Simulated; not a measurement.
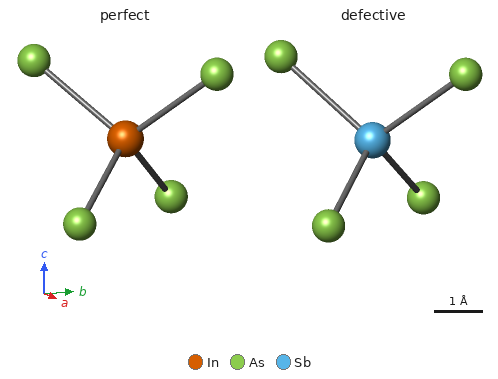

Left: perfect InAs. Right: the same region with one point defect, after relaxing the atoms in a supercell of 64 sites. Style: ball-and-stick. Shown: the atoms within 3.3 Å of one point, slightly off an axis.

Method: DFT, PBEsol, PAW, plane waves. Settings: plane-wave cutoff 420 eV; k-point mesh 1 × 1 × 1; mesh shifted by (0.25, 0.25, 0.25); collinear spin. Fermi-Dirac smearing of 0.01 eV. A uniform background neutralises the charged cell. The axes drawn are those of the host's conventional cell.

What kind of defect was made?

An indium atom is replaced by antimony.

The charge state of the cell is +1.

What does the relaxation do around it?

In the host the In atom has 4 As at 2.64 Å; the Sb atom ends with 4 As at 2.69 to 2.70 Å. Of the host's atoms, an arsenic atom moves furthest from its site, by 0.10 Å. The Sb atom itself moves 0.06 Å from where it was put. The cell's net moment is 1.00 μB.

Limits of the set-up: the cell is charged, on a uniform background, and energies carry no finite-size correction.

Timing: the PBEsol relaxation behind this (64 atoms in its input) took 6.3 s (wall time) on one NVIDIA GB200 GPU, with 8 threads of Arm Neoverse V2. The machine was shared with other jobs. The program was a development build.
